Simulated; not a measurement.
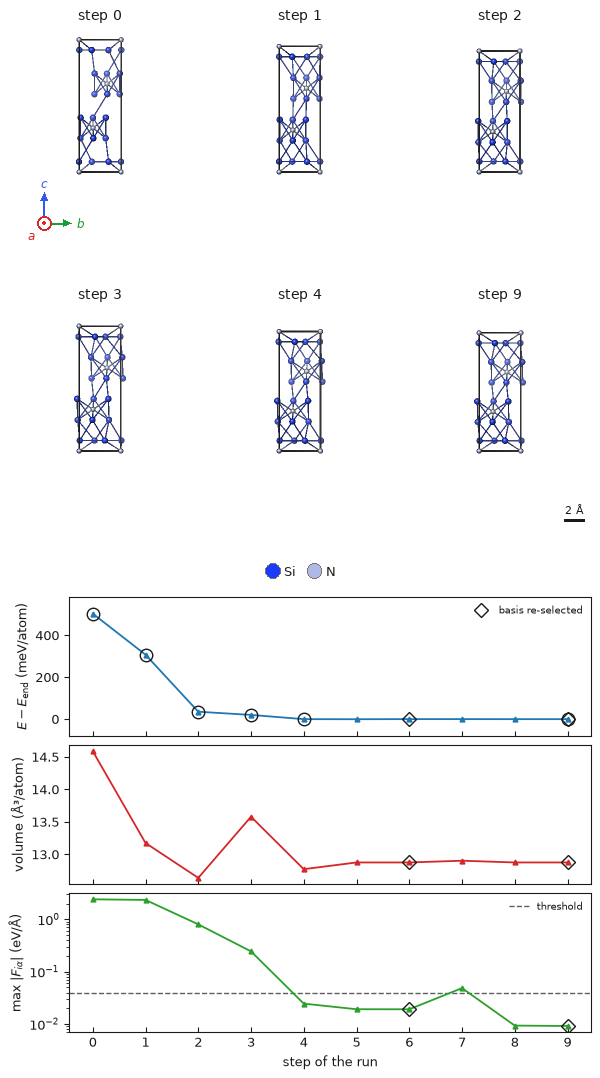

Frames of a relaxation of a crystal of Si₆N (a generated structure, set up in R-3) (coarse preliminary run), marked on the history of the run. The picture is a ball-and-stick view of the conventional cell (3 times the calculation's cell), seen along the a axis. Lengths and directions refer to the drawn axes.

Level of theory: DFT PBE, scalar-relativistic, plane waves, PAW.

Input file:
```yaml
crystal:
  lattice:
    - [2.53076581, 1.46113832, 4.60272173]
    - [-2.53076581, 1.46113832, 4.60272173]
    - [0.0, -2.92227664, 4.60272173]
  atoms:
    - { symbol: Si, position: [0.77519365, 0.37630159, 0.08190048] }
    - { symbol: Si, position: [0.22480635, 0.62369841, 0.91809952] }
    - { symbol: Si, position: [0.37630159, 0.08190048, 0.77519365] }
    - { symbol: Si, position: [0.08190048, 0.77519365, 0.37630159] }
    - { symbol: Si, position: [0.62369841, 0.91809952, 0.22480635] }
    - { symbol: Si, position: [0.91809952, 0.22480635, 0.62369841] }
    - { symbol: "N", position: [0.0, 0.0, 0.0] }
basis:
  ecutwfc: 420
kpoints:
  mp_grid: { grid: [6, 6, 6] }
hamiltonian:
  xc: pbe
scf:
  occupations: { method: gaussian, width: 0.1 }
  lower_state_search: "off"
output:
  forces: true
  stress: true
  eigenvalues: true
relax:
  adjacent_minimum: "off"
  f_tol: 0.04
  max_steps: 70
  cell: { stress_tol: 0.4 }
```

Launched with:
```bash
dft run input.yaml --threads 1 --pin off --max-ram 2560MiB --backend cpu --events-out ev --progress --plain --runs-dir out
```

What happens along the run?

The largest moves relative to the cell, 0.38 Å, are those of Si1, Si2, Si3, Si4, Si5 and Si6. Si5 goes in a general direction near [−3 −2 0]. N stays in place. The drawn cell changes as follows: a = b 5.062 → 5.030 Å (−0.6 %), c 13.808 → 12.341 Å (−10.6 %); the volume changes by −11.7 %. Among the contacts that change: Si1–Si3 2.635 → 3.245 Å, Si1–Si5 3.021 → 2.564 Å, Si1–Si2 2.949 → 2.499 Å, Si1–Si3 (another image) 3.102 → 2.664 Å. Among the angles between lasting bonds that change: Si1–N7–Si5 89.9° → 82.5°, Si1–N7–Si3 90.1° → 97.5°. The space group stays R-3 (No. 148). Over 7 accepted moves (9 points after the start) the energy falls by 504 meV per atom. The largest force component goes from 2.4 to 0.0092 eV/Å. Pressure: 10.54 GPa at the start and 0.02 GPa at the end. At 2 points the geometry stayed and the basis and grid were re-selected for the new cell (energy shift of 0.5 meV per atom at most each time). Energy changes below include the shifts from bases selected anew. From step 0 to 1: Si atoms move most (0.11 Å), volume −9.7 %, energy −196 meV per atom. From step 1 to 2: Si atoms move most (0.19 Å), volume −4.1 %, energy −272 meV per atom. From step 2 to 3: Si atoms move most (0.12 Å), volume +7.4 %, energy −15.1 meV per atom. From step 3 to 4: Si atoms move most (0.03 Å), volume −5.9 %, energy −20.2 meV per atom. From step 4 to 9: volume +0.8 %, energy 0.0 meV per atom.

Run time: the PBE cell relaxation behind this (7 atoms in its input) took 2.2 min of wall time on one thread of Intel Xeon at 2.5 GHz (Skylake/Cascade Lake), with a peak memory of 0.44 GiB. The host was shared, and the program was a development build.
